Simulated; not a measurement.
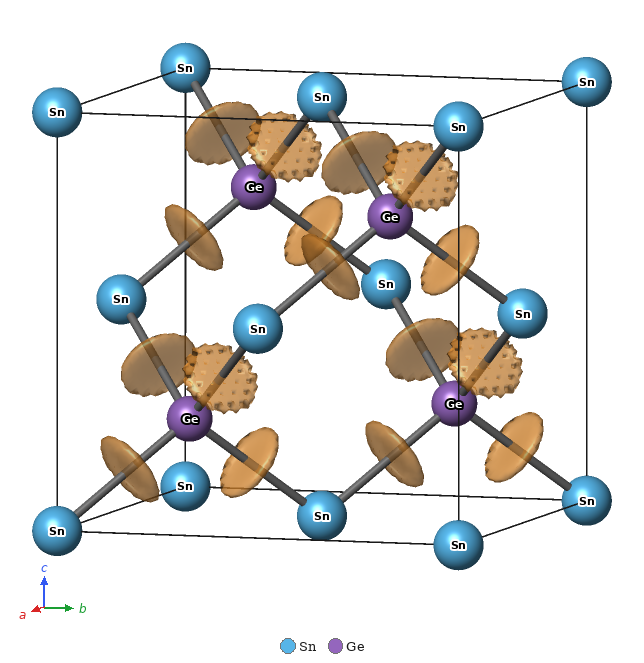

SnGe. Isosurface of the electron localisation function at 0.65 (orange), seen slightly off an axis. Only the valence region is drawn (cores and ρ < 0.01 e/Å³ removed). Sticks mark near contacts.

Space group F-43m; started from the zincblende prototype, which need not be the ambient phase.

The calculation used DFT, LDA, plane waves, PAW.

In a PAW calculation such maps are meaningful between the atoms, not at the nuclei.

**Where are the electrons localised?**

The surface consists of 16 regions between bonded Ge–Sn atoms (shared pairs), counted in one cell of 8 atoms. Any copies at cell faces, edges or corners count once.

Values along some short contacts:
Sn–Ge (2.62 Å): the ELF peaks at about 0.70 between the atoms.

The LDA relaxation behind this (2 atoms in its input) took 7.5 s of wall time on 2 threads (processor not recorded). The program was a development build.
